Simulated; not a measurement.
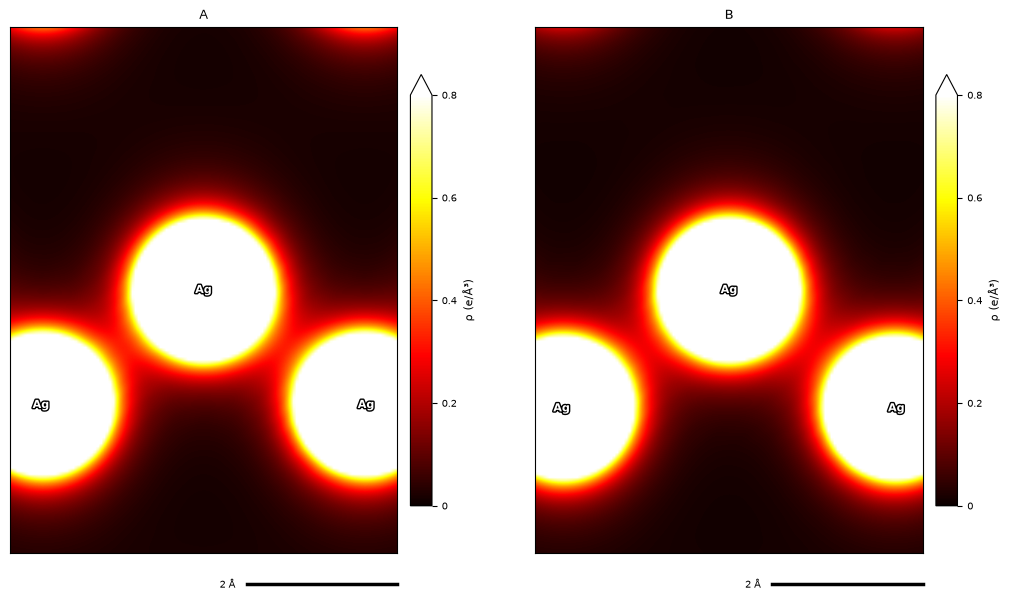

Ag. The valence pseudo-density of two cells that differ in size, on the (011̄) plane of each (indices in the axes of the calculation cell), at one length scale and on one colour scale; one has 28.5 and the other 31.1 Å³ an atom.

Method: DFT, RPBE, plane waves (420 eV) with PAW, scalar-relativistic.

In a PAW calculation such maps are meaningful between the atoms, not at the nuclei.

> Which is the denser cell? Describe the effect of the change.

Panel A is the smaller cell, by 8 % in volume. From the larger cell to the smaller, the shortest Ag–Ag contact goes from 2.72 to 2.65 Å, and the density at its midpoint from 0.28 to 0.32 e/Å³; the pressure goes from 1.0 to 4.0 GPa.

Cost: of two timed runs behind this (RPBE equation of state; inputs of 2 atoms), the shorter needed 1.8 s of wall time and the longer 2 s, on 2 threads (processor not recorded). The program was a development build.
